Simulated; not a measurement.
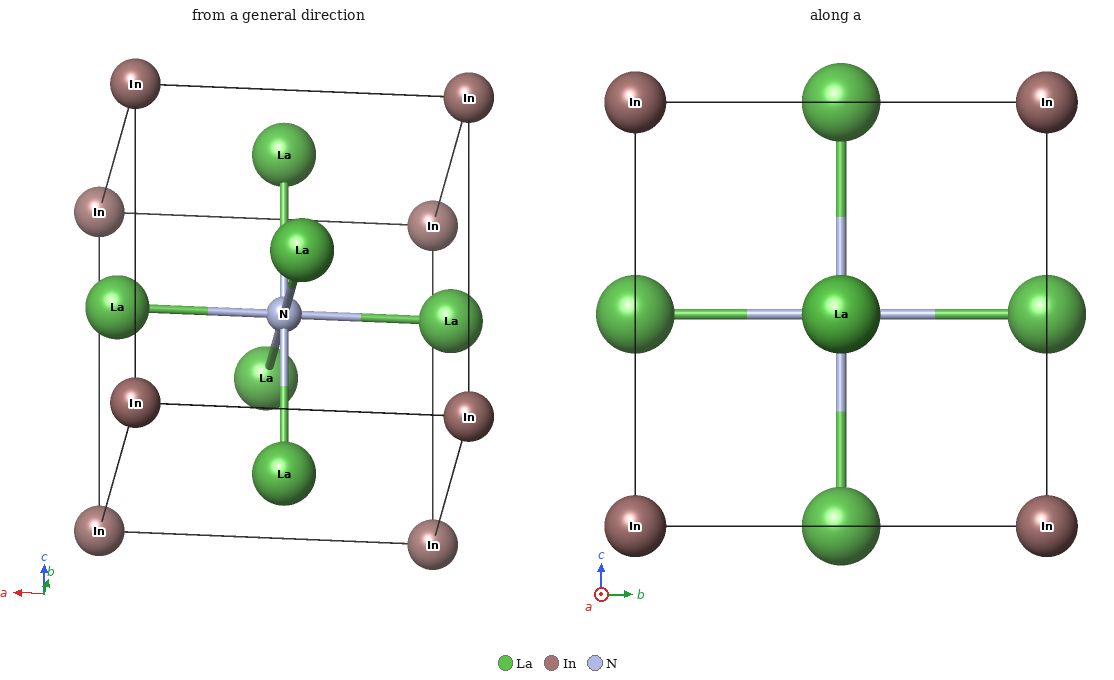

The figure gives a ball-and-stick picture of the atoms, viewed from a general direction and along the a axis. The conventional unit cell is outlined; an atom on or near a face, edge or corner is repeated at each equivalent position.

The lattice constants are a = 5.14 Å, b = 5.14 Å, c = 5.29 Å, α = 90.00°, β = 90.00°, γ = 90.00°.

Bonds shown: La–N up to 3.24 Å (cut-off distances).

Q: What is the chemical formula?

A: La₃InN. The cell holds 3 La, 1 In, 1 N, counting shared atoms by their share.

Q: Which space group does it belong to?

A: P4/mmm (No. 123), with La on 2e, La on 1c, In on 1a and N on 1d.

Q: Which atoms are bonded to N?

A: Each N has six La in an octahedral arrangement at about 2.6 Å.

Origin of the cell: a structure type known for this compound. The cell was then strained or its atoms displaced on purpose. A calculation with the program used it as input.

Timing: the r2SCAN single point behind this (5 atoms in its input) took 8.6 s (wall time) on 4 threads of Arm Neoverse V1, with a peak memory of 0.83 GiB. The host was shared, and the program was a development build.
